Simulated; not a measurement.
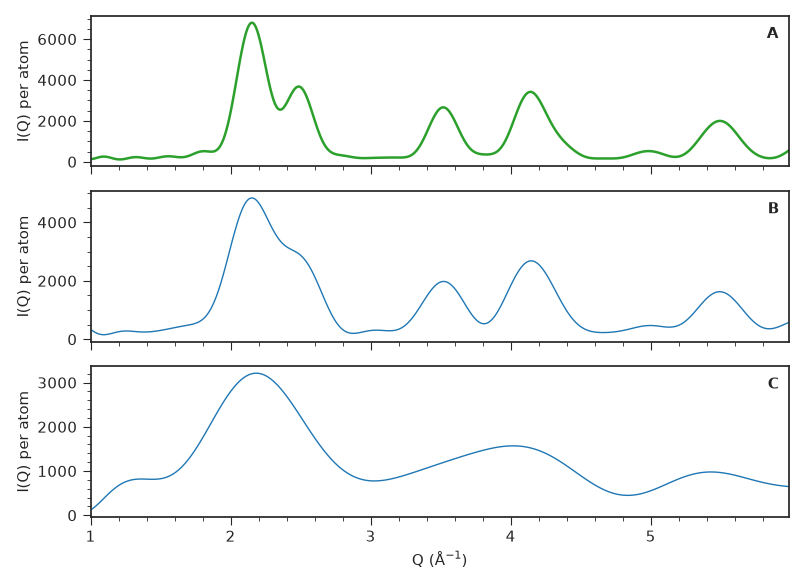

X-ray scattering of spheres cut from the crystal structure of Te (Fm-3m, a = 5.041 Å, b = 5.041 Å, c = 5.041 Å, α = 90.00°, β = 90.00°, γ = 90.00°), calculated atom by atom with the Debye equation (B = 0.5 Å², no relaxation of the surface). Structure used: the input geometry of an electronic-structure calculation (not necessarily at equilibrium); the starting structure was generated, so it need not be a known form of this composition.

### The spheres are 10, 20 and 28 Å across. Which curve is which?

curve A: 28 Å (369 atoms); curve B: 20 Å (135 atoms); curve C: 10 Å (13 atoms). Peak widths go roughly as 2π/D, so the largest sphere has the sharpest peaks.

### Index the main peaks of the largest sphere.

Q ≈ 2.15 Å⁻¹: 111; Q ≈ 2.49 Å⁻¹: 200; Q ≈ 3.52 Å⁻¹: 220; Q ≈ 4.14 Å⁻¹: 311; Q ≈ 4.98 Å⁻¹: 400; Q ≈ 5.49 Å⁻¹: 331 + 420.

Run time: the calculation behind this took 0.91 s of wall time on 2 threads of AMD EPYC 9R45 (Zen 5). The host was shared, so the time is rough. The program was a development build.
